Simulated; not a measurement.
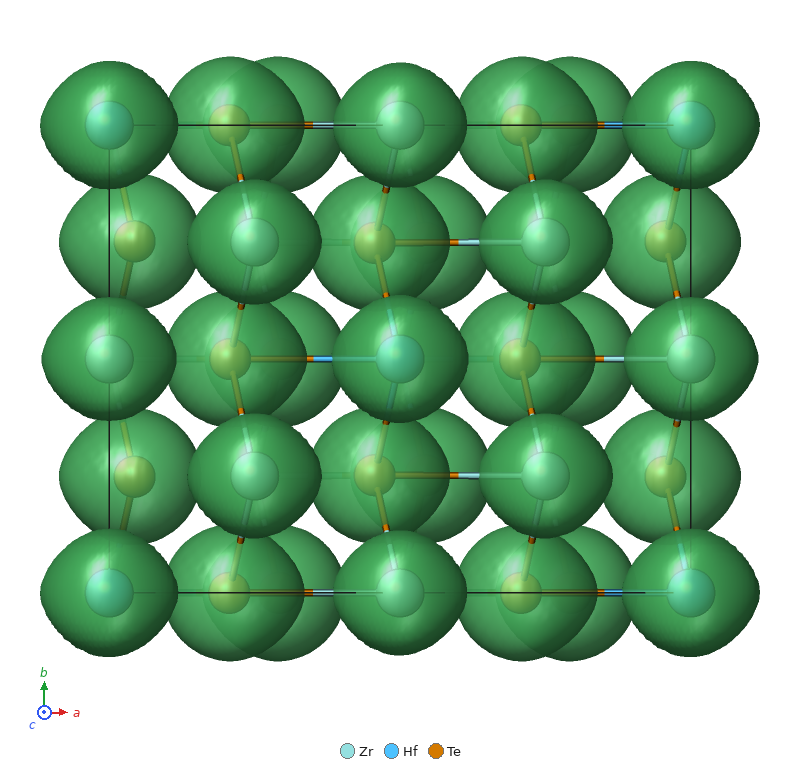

HfZr3Te8. Isosurface of the valence charge density (pseudo) at 0.4 e/Å³ (green), seen along the c axis. Sticks mark near contacts.

Space group C2/m; a structure generated by program, which may or may not match a known phase.

Method: DFT PBE, scalar-relativistic, plane waves, PAW.

```
Zr Hf Te
1.0
    13.75532    0.00000   -0.00438
     0.00000    7.94191    0.00000
    -6.87296    0.00000    7.09176
Zr Hf Te
6 2 16
Direct
  0.00000 0.50000 0.00000
  0.50000 0.00000 0.00000
  0.25000 0.75000 0.00000
  0.75000 0.25000 0.00000
  0.25000 0.25000 0.00000
  0.75000 0.75000 0.00000
  0.00000 0.00000 0.00000
  0.50000 0.50000 0.00000
  0.20630 0.00000 0.74587
  0.70630 0.50000 0.74587
  0.20797 0.50000 0.74707
  0.70797 0.00000 0.74707
  0.45638 0.74840 0.74706
  0.95638 0.24840 0.74706
  0.45638 0.25160 0.74706
  0.95638 0.75160 0.74706
  0.04362 0.75160 0.25294
  0.54362 0.25160 0.25294
  0.04362 0.24840 0.25294
  0.54362 0.74840 0.25294
  0.29370 0.50000 0.25413
  0.79370 0.00000 0.25413
  0.29203 0.00000 0.25293
  0.79203 0.50000 0.25293
```

Question: How is the density connected at this value?

Answer: At this value the density breaks into separate islands; it holds about 80 % of the electrons treated as valence (semicore included). It bridges none of the near contacts. It is pinched off along the sampled Hf–Te (2.90 Å) and Zr–Te (2.92 Å) contacts. On the grid the lowest density along these lines, outside the cores, is 0.33 e/Å³ (Hf–Te, 2.90 Å) and 0.32 e/Å³ (Zr–Te, 2.92 Å).

Question: Does the calculation give a band gap?

Answer: It has no gap at the Fermi level in this calculation.

Run time: the PBE single point behind this (12 atoms in its input) took 5.3 min (wall time) on 4 threads of Intel Xeon at 2.5 GHz (Skylake/Cascade Lake), with a peak memory of 4.6 GiB. Launch command: `dft run input.yaml --threads 4 --pin off --max-ram 8192MiB --backend cpu --events-out ev --progress --plain --runs-dir out`. The host was shared with other jobs. The program was a development build.
